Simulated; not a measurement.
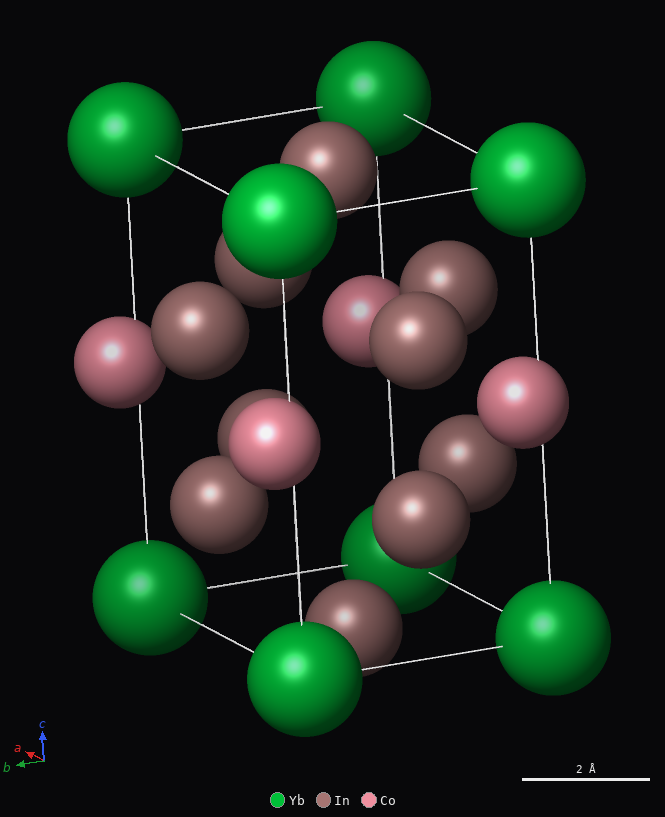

Drawn in the spheres-only manner and seen from a general direction. The parallelepiped is the unit cell. Cell: a = 4.615 Å, b = 4.434 Å, c = 7.694 Å, α = 86.65°, β = 89.06°, γ = 85.96°.

Characterise what is shown.

Chemical formula YbIn₅Co. Its symmetry is the lowest possible, P1. Atoms per cell: 7 (1 Yb, 5 In, 1 Co).

Where the cell comes from: a known structure type with the cell strained and the atoms shaken on purpose. No relaxation was applied. It went into a calculation with the program.

At this level of theory the cell isn't at rest (force components up to 1.7 eV/Å), so its distances can differ from those at equilibrium, the more so the softer the solid.

Time and hardware: the run behind this (7 atoms in its input) needed 28 s of wall time on one thread (processor not recorded). The program was a development build.
